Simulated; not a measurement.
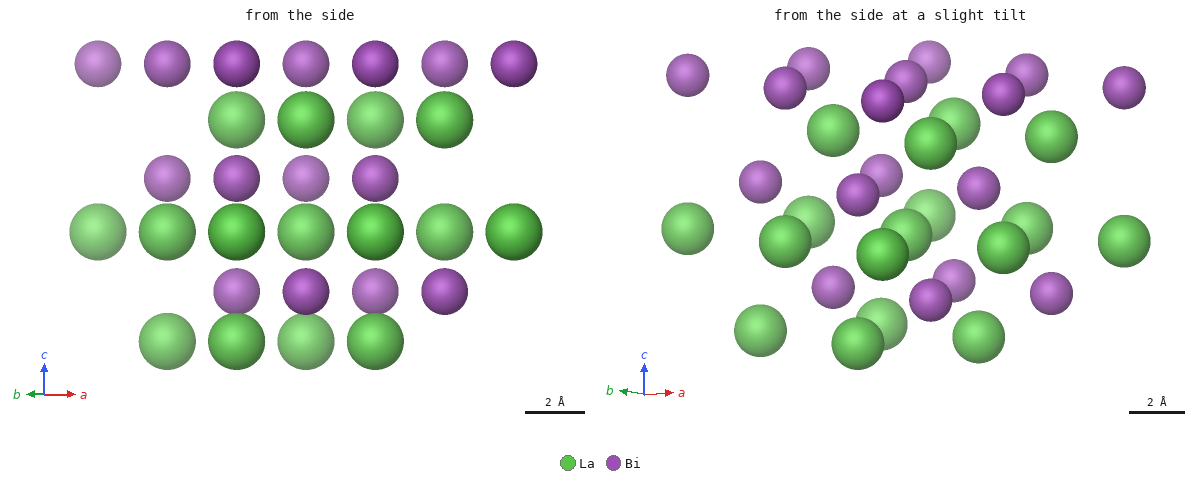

A spheres-only picture of a periodic slab, seen from the side and from the side at a slight tilt. The surface normal points up in side views; the vacuum is left out. 2×2 cells are drawn in the plane, with atoms at the edges repeated.

The cell holds 3 La, 3 Bi. The slab was cut from bulk LaBi (Fm-3m).

Q: What is exposed at the top and at the bottom?

A: The top face ends in Bi, the bottom face in La. The faces differ, so the slab can carry a dipole.

Q: How far apart are the outermost atoms along the normal?

A: About 9 Å from the lowest to the highest atom.

Q: What layers make up the slab, from top to bottom?

A: Six planes: Bi / La / Bi / La / Bi / La.

Q: What facet is shown?

A: (1 1 1).

Results below were computed with an electronic-structure code, DFT PBE, scalar-relativistic, plane waves, PAW; the settings were plane waves up to 420 eV, k-grid 9×9×1, Gaussian smearing of 0.1 eV, no spin polarisation.

Q: Predict the work functions of both surfaces.

A: 5.10 eV at the top and 3.03 eV at the bottom.

It goes back to a structure type filled with these elements by a generator (whether the compound takes this form wasn't checked); a slab was cut from it. The atoms were relaxed in a fixed cell with DFT PBE, scalar-relativistic, plane waves, PAW.

The PBE relaxation behind this (6 atoms in its input) took 2.2 min of wall time on 2 threads of Arm Neoverse V1, with a peak memory of 0.76 GiB. Command: `dft run input.yaml --threads 2 --pin off --max-ram 5632MiB --backend cpu --events-out ev --progress --plain --runs-dir out`. The host was shared, so the time is rough. The program was a development build.
